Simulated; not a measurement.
Band-structure calculation of Mo

Mo (Pm-3m, 1 atom in the cell), computed with DFT, PBEsol, PAW with the program's default frozen-core files, scalar-relativistic, no spin polarisation.

Its volume is 0.43 times that of the source entry. It belongs to a series of runs on one base structure; here: volume scaled by 0.43, PAW files. Figures and captions count atoms from 1; the log counts them from 0 in places.

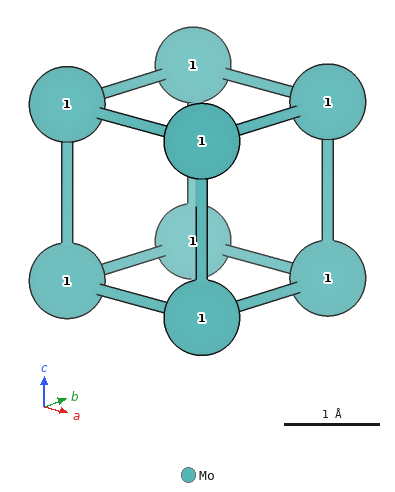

Fig. 1: The structure as given in the input (ball-and-stick view of the cell of the calculation, seen at an oblique angle; atoms are numbered from 1 in the order of the input). An atom can appear more than once, as a periodic image.

### Input
```yaml
crystal:
  lattice:
    - [1.9407530043, 0.0, 0.0]
    - [0.0, 1.9407530043, 0.0]
    - [0.0, 0.0, 1.9407530043]
  atoms:
    - { symbol: Mo, position: [0.0, 0.0, 0.0] }
kpoints:
  mp_grid: { grid: [15, 15, 15] }
  band_path:
    path:
      - [0.0, 0.0, 0.0]
      - [0.0, 0.5, 0.0]
      - [0.5, 0.5, 0.0]
      - [0.0, 0.0, 0.0]
      - [0.5, 0.5, 0.5]
      - [0.0, 0.5, 0.0]
      - [0.5, 0.5, 0.5]
      - [0.5, 0.5, 0.0]
    npoints: 8
scf:
  occupations: { method: fermi_dirac, width: 0.1 }
hamiltonian:
  xc: pbesol
  pseudopotentials: { kind: paw }
output:
  forces: true
  stress: true
  eigenvalues: true
  populations: true
  dos: { projected: true, de: 0.2, e_range: [-14, 8] }
  write_density: true
  write_potential: true
  elf: true
  volumetric_format: npy
```

Command:
```bash
dft run input.yaml --threads 1 --pin off --max-ram 2048MiB --backend cpu --events-out ev --progress --plain --runs-dir out
```

### What the program printed
```
Engine: dft, aarch64-unknown-linux-gnu
Pseudopotentials: kind: paw
Pseudopotential: Mo, paw, valence charge 14, recommended cutoff 420 eV (normal), Mo.paw
Functional definition: PBEsol
  exchange = pbesol_x
  correlation = pbesol_c
Crystal: 1 atoms, lattice volume = 7.310 Å³
Basis set: ecut = 420 eV, 147 PW (Γ), exchange–correlation on 30×30×30 points (8 copies of the dense FFT grid, shifted against one another)
Bands: 11, of which v1, the nominal top of the filled ones, is band 7 counted from 1 (6 counted from 0)
Symmetry: 48 space group operations
Space group: Pm-3m (ITA 221), of the structure as read, at distance tolerance 1.9e-5 Å
k-points: 120 of 3375
Non-local potential: Mo, projectors of the file, l = 0: 3, l = 1: 2, l = 2: 2, l = 3: 1
PAW form: soft (Blöchl's): semilocal exchange-correlation on the pseudo side does not see the compensation charge
PAW frozen core: Mo, regenerated for the run's functional, and the local potential with it (the file was generated under x = pbe(κ = 0.804, μ = 0.2195149727645171), c = pbe(β = 0.06672455060314922))
PAW one-centre angular grid: Mo, 590 points (default); XC on 64 Gauss nodes
Initial density: superposition of atomic densities (neutral atoms: chi_scale 0, normalization atom), corrected by the library's trained network
Initial wavefunctions: pseudopotential atomic-orbital guess
Functional: x = pbesol(κ = 0.804, μ = 0.12345679012345678), c = pbesol(β = 0.046)
SCF iter   1: F=—  HF=-4888.437346 eV  |F-HF|=—  |Δ(HF+E_count)|=         —  Δρ=4.76e-1  dr2=1.34e1  ethr=1.77e-3  ⟨swp⟩=6.0  Hψ=9364  notcnv=0
preconditioner: auto → none  [metal: Δε(μ)=0.060 eV  Ē_g=33.481 eV  σ=0.100 eV  W_gap=0.15  n_scr=0 (ndim 8)  ℏωp=47.6 eV  f_vac=0.000  D(μ)=0.68/eV (n_scr^D=6)]
SCF iter   2: F=—  HF=-4882.324108 eV  |F-HF|=—  |Δ(HF+E_count)|=    6.11e0  Δρ=1.53e-1  dr2=9.36e-1  ethr=1.77e-3  ⟨swp⟩=4.3  Hψ=4601  notcnv=0
SCF iter   3: F=—  HF=-4881.931213 eV  |F-HF|=—  |Δ(HF+E_count)|=   3.93e-1  Δρ=3.55e-2  dr2=3.32e-2  ethr=1.77e-3  ⟨swp⟩=3.1  Hψ=2918  notcnv=0  defer=1
SCF iter   4: F=—  HF=-4881.918520 eV  |F-HF|=—  |Δ(HF+E_count)|=   1.27e-2  Δρ=2.05e-3  dr2=5.79e-5  ethr=2.37e-4  ⟨swp⟩=2.6  Hψ=2261  notcnv=0  defer=1
SCF iter   5: F=—  HF=-4881.918572 eV  |F-HF|=—  |Δ(HF+E_count)|=   5.26e-5  Δρ=1.35e-4  dr2=4.49e-7  ethr=4.14e-7  ⟨swp⟩=2.2  Hψ=2122  notcnv=0  defer=1
SCF iter   6: F=-4881.918572 eV  HF=-4881.918572 eV  |F-HF|=1.83e-9  |Δ(HF+E_count)|=   2.04e-7  Δρ=1.23e-5  dr2=3.34e-9  ethr=7.14e-10  ⟨swp⟩=10.8  Hψ=10641  notcnv=0
SCF 1 converged in 6 iterations: F = -4881.918572 eV  dr2 = 3.34e-9
  greatest PAW one-centre occupation: 1.026 electrons in one spin orbital (limit 2), on the Mo atom at site 0 (counted from 0), in its partial waves of l = 1
```

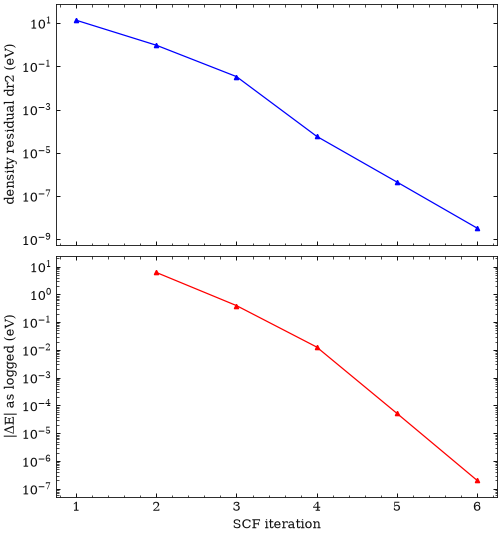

Fig. 2: Convergence of the self-consistent field: density residual dr2 and size of the energy change against the SCF iteration. The residual falls at every step.

```
NSCF: frozen V_eff on 57 k-points
SCF converged after 6 iterations
Free energy (F): -4881.918572 eV
Harris-Foulkes:  -4881.918572 eV  (|F-HF|=1.83e-9)
Internal energy: -4881.903508 eV  (E = F + TS)
E sigma→0 (E₀):  -4881.911040 eV
Entropy (-TS):   -0.015064 eV (-15.064 meV/atom)
Fermi energy:    47.223695 eV
--- Per-component energies (eV) ---
  E_band       = 273.104679
  E_kinetic    = 506.528511
  E_local      = -289.440800  (includes V_loc(G=0)·N_el)
  E_nonlocal   = 169.243561
  E_hartree    = 149.164495
  E_xc         = -197.306586
  E_vxc        = -248.322063  (∫ρ·V_xc dr)
  E_paw        = -3157.239068  (= ΣΔE_a)
  E_vpaw       = -163.234410  (= ΣTr[D̂ρ^β])
  E_aug_tail   = 0.000035  (compensation charges beyond the density's cutoff)
  E_ewald      = -2063.062954
  E_core_change = 0.209299  (= ΣΔE_core)
  E_smearing   = -0.015064  (= −TS)
  E_closure    = 0.000000  (closes the sum)
  Σ components = -4881.918572   (vs F -4881.918572, Δ=0.00e0)
--- Forces (eV/Å), atoms counted from 1 ---
  atom   1  Mo    -0.00000000     0.00000000     0.00000000
  max |Σ_I F_I| component: 2.88e-31 eV/Å
--- Stress (GPa, compression-positive) ---
      983.602756       0.000000       0.000000
        0.000000     983.602756       0.000000
        0.000000       0.000000     983.602756
  P = ⅓ Tr σ = 983.6028 GPa (9836.028 kbar)
--- Band table (eV; the first three rows and the last of 120) ---
  k-point 0: bands = ["-19.7180", "14.4460", "14.4460", "14.4460", "34.8959", "34.8959", "40.4024", "58.2154", "58.2154", "58.2154", "71.9026"]
  k-point 1: bands = ["-19.6171", "13.6974", "14.5056", "14.5056", "34.9902", "35.6498", "40.7981", "57.3247", "57.3247", "58.2726", "70.7730"]
  k-point 2: bands = ["-19.3229", "11.8198", "14.6770", "14.6770", "35.2641", "37.3197", "42.1726", "55.2626", "55.2626", "58.4368", "68.3323"]
  k-point 119: bands = ["-11.1485", "6.8985", "6.8985", "6.9263", "34.4606", "34.5995", "34.5995", "49.8403", "66.1533", "66.1533", "80.4444"]
--- Löwdin populations: 1 site ---
  site symbol       q [e]
     0     Mo     13.9075
  spilling = 0.006610 (of n_electrons = 14.000000)
```

### File dos.tsv
```
# E-E_F[eV]	g_bin_mean(E)[states/eV]	N(E)
# format = dft-dos/2
# fermi_ev = 47.223695
# fermi_mp_grid = 15 15 15
# fermi_mp_shift = 0 0 0
# tetrahedron_fermi_ev = 47.339565
# g_bin_mean(E): the states in a bin one row spacing wide, centred on E, divided by that spacing. States that the method places at a single energy (under output.dos.method: tetrahedron, those of a tetrahedron whose four corners have one energy) are counted whole in the row whose bin holds that energy (on the edge of two bins, in the lower row). The sum of g_bin_mean over a run of rows, times the row spacing, is the number of states from half a spacing under the first of them to half a spacing over the last (a plain sum, not the trapezoid rule).
-14.000000	1.502392e-1	8.259404e0
-13.800000	1.594785e-1	8.290373e0
-13.600000	1.692827e-1	8.323235e0
-13.400000	1.801009e-1	8.358141e0
-13.200000	2.164957e-1	8.396532e0
-13.000000	2.398095e-1	8.443582e0
-12.800000	2.341636e-1	8.491706e0
-12.600000	2.275935e-1	8.537711e0
-12.400000	2.130116e-1	8.581669e0
-12.200000	2.183327e-1	8.624144e0
-12.000000	2.456282e-1	8.669091e0
-11.800000	2.368002e-1	8.719227e0
-11.600000	2.450079e-1	8.766933e0
-11.400000	2.612121e-1	8.817540e0
-11.200000	2.861585e-1	8.873217e0
-11.000000	2.839679e-1	8.929434e0
-10.800000	3.038425e-1	8.987276e0
-10.600000	3.085143e-1	9.049718e0
-10.400000	3.125224e-1	9.111628e0
-10.200000	3.210724e-1	9.174865e0
-10.000000	3.335833e-1	9.240852e0
-9.800000	3.428885e-1	9.307845e0
-9.600000	3.624640e-1	9.378297e0
-9.400000	3.825734e-1	9.452780e0
-9.200000	4.080908e-1	9.531746e0
-9.000000	4.303695e-1	9.616751e0
-8.800000	4.341821e-1	9.702345e0
-8.600000	4.588487e-1	9.791282e0
-8.400000	4.789981e-1	9.885316e0
-8.200000	4.922370e-1	9.982663e0
-8.000000	4.857441e-1	1.008131e1
-7.800000	4.484654e-1	1.017520e1
-7.600000	4.013238e-1	1.026038e1
-7.400000	3.564864e-1	1.033572e1
-7.200000	3.417194e-1	1.040449e1
-7.000000	3.528864e-1	1.047349e1
-6.800000	3.722950e-1	1.054638e1
-6.600000	4.044889e-1	1.062321e1
-6.400000	4.503212e-1	1.070863e1
-6.200000	5.130182e-1	1.080352e1
-6.000000	5.740196e-1	1.091354e1
-5.800000	6.087426e-1	1.103344e1
-5.600000	6.175556e-1	1.115486e1
-5.400000	6.614601e-1	1.128243e1
-5.200000	7.108965e-1	1.141970e1
-5.000000	7.405042e-1	1.156899e1
-4.800000	6.278971e-1	1.170435e1
-4.600000	5.795599e-1	1.182461e1
-4.400000	5.248033e-1	1.193561e1
-4.200000	4.699166e-1	1.203487e1
-4.000000	4.388426e-1	1.212454e1
-3.800000	4.375479e-1	1.221212e1
-3.600000	4.279868e-1	1.229875e1
-3.400000	4.350389e-1	1.238438e1
-3.200000	4.567025e-1	1.247510e1
-3.000000	3.954284e-1	1.256062e1
-2.800000	3.835301e-1	1.263740e1
-2.600000	3.732403e-1	1.271382e1
-2.400000	3.576552e-1	1.278457e1
-2.200000	4.382569e-1	1.286234e1
-2.000000	5.791695e-1	1.296413e1
-1.800000	6.671610e-1	1.309166e1
-1.600000	6.039798e-1	1.322138e1
-1.400000	4.815412e-1	1.333055e1
-1.200000	3.895367e-1	1.341644e1
-1.000000	3.563541e-1	1.348935e1
-0.800000	3.820097e-1	1.356247e1
-0.600000	4.062631e-1	1.364123e1
-0.400000	4.641614e-1	1.372636e1
-0.200000	5.202323e-1	1.382613e1
0.000000	5.571665e-1	1.393437e1
0.200000	5.884319e-1	1.404891e1
0.400000	6.226926e-1	1.417010e1
0.600000	6.368006e-1	1.429672e1
0.800000	6.367063e-1	1.442440e1
1.000000	6.120468e-1	1.454987e1
1.200000	5.794930e-1	1.466903e1
1.400000	5.356459e-1	1.478095e1
1.600000	4.817145e-1	1.488276e1
1.800000	4.255536e-1	1.497349e1
2.000000	3.798589e-1	1.505364e1
2.200000	3.542410e-1	1.512645e1
2.400000	3.436037e-1	1.519612e1
2.600000	3.377503e-1	1.526390e1
2.800000	3.300742e-1	1.533079e1
3.000000	3.302957e-1	1.539688e1
3.200000	3.298952e-1	1.546278e1
3.400000	3.358564e-1	1.552920e1
3.600000	3.453702e-1	1.559820e1
3.800000	3.019579e-1	1.566300e1
4.000000	2.846654e-1	1.572111e1
4.200000	2.895850e-1	1.577800e1
4.400000	3.080081e-1	1.583761e1
4.600000	3.349301e-1	1.590154e1
4.800000	3.774814e-1	1.597239e1
5.000000	4.327391e-1	1.605331e1
5.200000	4.714489e-1	1.614425e1
5.400000	4.518600e-1	1.623859e1
5.600000	4.415993e-1	1.632654e1
5.800000	4.316683e-1	1.641448e1
6.000000	4.310443e-1	1.649992e1
6.200000	4.632190e-1	1.658872e1
6.400000	5.108448e-1	1.668608e1
6.600000	5.402143e-1	1.679198e1
6.800000	5.586034e-1	1.690146e1
7.000000	5.332432e-1	1.701292e1
7.200000	4.745058e-1	1.711308e1
7.400000	4.156680e-1	1.720223e1
7.600000	3.788153e-1	1.728155e1
7.800000	3.486411e-1	1.735402e1
8.000000	3.273919e-1	1.742085e1
```

### File populations.tsv
```
# site	symbol	l	j	q
# orbitals = lowdin
# n_electrons = 14.000000
# spilling = 0.006610
0	Mo	0_4S	-	1.798624
0	Mo	0_5S	-	0.418966
0	Mo	1_4P	-	5.778962
0	Mo	2_4D	-	5.910904
```

### File v_z.tsv
```
# z_ang	v_es[eV]	v_tot[eV]
# format = dft-planar-average/11
# xc	pbesol
# density_cutoff_ev	1680
# datasets	Mo=:simpson_from_first_knot:soft:shift=-753884
# lattice	1.940753004	0.000000000	0.000000000
# lattice	0.000000000	1.940753004	0.000000000
# lattice	0.000000000	0.000000000	1.940753004
# sites	1
# site	42	0.000000000	0.000000000	0.000000000
0.000000	2.752501e0	-1.798218e1
0.129384	3.917041e0	-1.660171e1
0.258767	7.272789e0	-1.262008e1
0.388151	1.240410e1	-6.465006e0
0.517534	1.861553e1	1.021098e0
0.646918	2.493575e1	8.647119e0
0.776301	3.021438e1	1.497556e1
0.905685	3.328770e1	1.853290e1
1.035068	3.328770e1	1.853290e1
1.164452	3.021438e1	1.497556e1
1.293835	2.493575e1	8.647119e0
1.423219	1.861553e1	1.021098e0
1.552602	1.240410e1	-6.465006e0
1.681986	7.272789e0	-1.262008e1
1.811369	3.917041e0	-1.660171e1
```

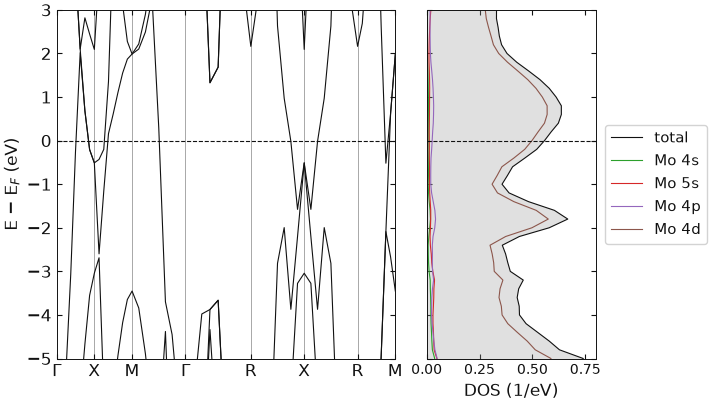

Fig. 3: Band structure along Γ–X–M–Γ–R–X–R–M and density of states (projected on Löwdin-orthogonalised atomic shells), with energies from the Fermi level. Bands cross the Fermi level: a metal at this level of theory.

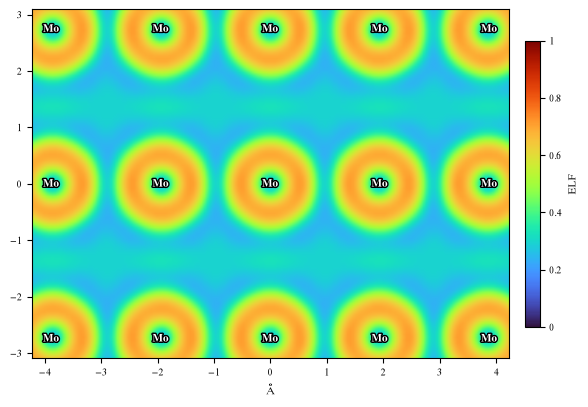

Fig. 4: Electron localisation function on the (110) plane of the conventional cell. Atoms in the plane: Mo. Mo–Mo (1.94 Å): the ELF is about 0.30 at the midpoint (no shared electron pair). The strong features right at Mo lie inside the PAW spheres (semicore, d or f shells) and say nothing about bonding. The plotted fields are those of the smooth pseudo-waves, so they aren't physical inside the PAW spheres.

### Key numbers

| quantity | value |
| --- | --- |
| outcome | converged |
| space group (tolerance 0.01 Å) | Pm-3m (221) |
| electrons treated | 14 |
| free energy | −4881.9186 eV |
| Fermi energy | 47.224 eV |
| pressure | 983.60 GPa |
| electronic character | metal |
| largest force (length of the vector) | under 0.001 eV/Å |
| hardware | 1 thread of Arm Neoverse V1, 112 GiB of memory available, shared host |
| wall time | 2 s |
| peak memory | 0.25 GiB |

### Notes

The cell is under a pressure of 984 GPa at this level, so it is not at its volume of zero pressure.
